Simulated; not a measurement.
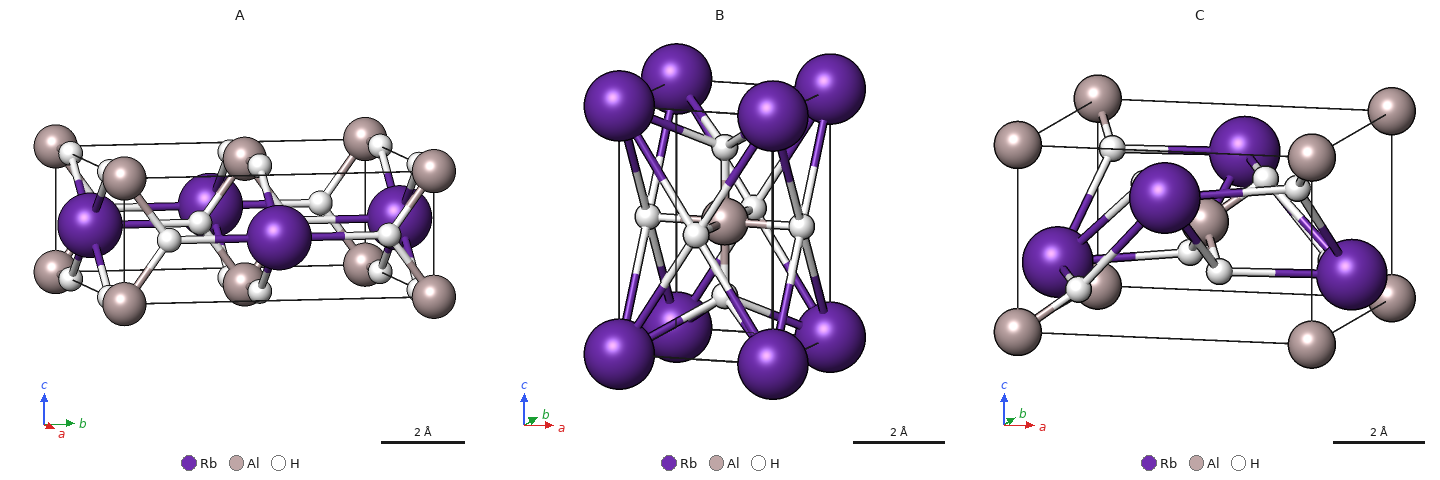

Three structures of RbAlH₄, each relaxed to rest (conventional cells in solid outline, small ones repeated, each panel with its own scale). Method: DFT, PBEsol, plane waves, PAW, without spin polarisation.

Question: Name the structure in each panel.

Answer: A: 12 atoms a cell on a base-centred orthorhombic lattice, Cmmm; B: 6 atoms a cell on a primitive tetragonal lattice, P4/mmm; C: 12 atoms a cell on a body-centred tetragonal lattice, I-4.

Question: Rank them by energy, lowest first.

Answer: B, then C (+16 meV/atom) and A (+123 meV/atom), energies at zero smearing.

Question: Collect the results in a table.

Answer:
| panel | structure | E − E(lowest) (meV/atom) | volume (Å³/atom) | gap (eV) |
| --- | --- | --- | --- | --- |
| B | P4/mmm | 0 | 12.2 | 2.04 |
| C | I-4 | 16 | 15.7 | 4.38 |
| A | Cmmm | 123 | 14.8 | 2.08 |

Some of these may be structure types tried for this composition rather than known phases, and the most stable form need not be among them. Gaps are taken on the k-mesh or band path of each run.

Cost: 3 timed runs behind this (PBEsol relaxation; inputs of 6 atoms) took 13 s to 2.9 min of wall time each, on 2 threads of various Arm Neoverse and Intel Xeon processors. The hosts were shared with other jobs. The program was a development build.
